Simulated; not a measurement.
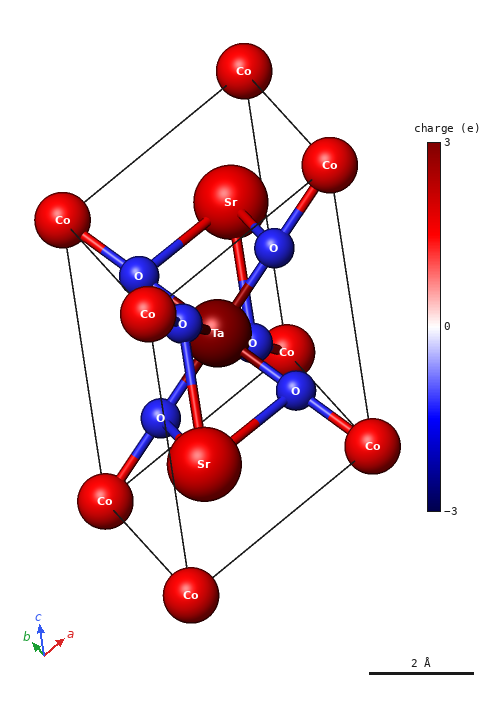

Ball-and-stick drawing of the structure, looking slightly off an axis. The frame is the simulation cell; atoms at its boundary are shown with their periodic copies. The atoms of this Sr2TaCoO6 cell are coloured by their Bader charge.

The calculation used DFT, PAW plane waves, PBE+U, with a kinetic-energy cutoff of 420 eV, a 5×5×5 sampling of the Brillouin zone, Fermi-Dirac smearing of 0.016 eV, U_eff = 3.62 eV on Co d, collinear spins.

What do the colours say about charge transfer?

Most positive: Ta; most negative: O. Charges: about Sr +1.6 e; Ta +2.8 e; Co +1.5 e; O -1.2 e.

This is a generated cell, made by putting these elements into a known structure type (the compound may or may not exist in this form), not relaxed. It was the input of a calculation with the program.

Cost: the run behind this (10 atoms in its input) needed 5.3 min of wall time on 2 threads (processor not recorded). The program was a development build.
